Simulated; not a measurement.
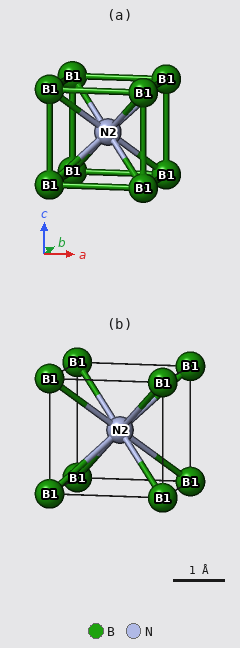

The structure of a crystal of BN (built on the CsCl type) before (top) and after (bottom) a relaxation, at one scale.

The picture is a ball-and-stick view of the cell of the calculation, seen slightly off an axis.

Method: DFT, PBEsol, plane waves, PAW.

Input file:
```yaml
crystal:
  lattice:
    - [1.9050249482, 0.0, 0.0]
    - [0.0, 1.9050249482, 0.0]
    - [0.0, 0.0, 1.9050249482]
  atoms:
    - { symbol: B, position: [0.0, 0.0, 0.0] }
    - { symbol: "N", position: [0.5, 0.5, 0.5] }
kpoints:
  mp_grid: { grid: [10, 10, 10] }
hamiltonian:
  xc: pbesol
scf:
  occupations: { method: fermi_dirac, width: 0.03 }
relax:
  f_tol: 0.01
  cell: {}
  max_steps: 120
```

Launched with:
```bash
dft run input.yaml --threads 2 --pin off --max-ram 2211MiB --backend cpu --events-out ev --progress --plain --runs-dir out
```

Describe what moved and what it gained.

The atoms keep their places relative to the cell (all moves are under 0.005 Å). Cell: a = b = c 1.905 → 2.301 Å (+20.8 %). Volume +76.2 %. Near-neighbour distances that change, for instance: B1–B1 1.905 → 2.301 Å, N2–N2 1.905 → 2.301 Å, B1–N2 1.650 → 1.993 Å. The space group stays Pm-3m (No. 221). Over 9 accepted moves (11 points after the start) the energy falls by 2342 meV per atom. All forces vanish by symmetry, so only the cell relaxes. The pressure goes from 449.77 to 0.01 GPa. The SCF was repeated twice at an unchanged geometry on a basis and grid sized afresh for the cell, which shifted the energy by 154 meV per atom at most. Cost: 7.5 s on 2 threads of Intel(R) Xeon(R) Processor @ 2.70GHz (shared host), peak memory 0.29 GiB.
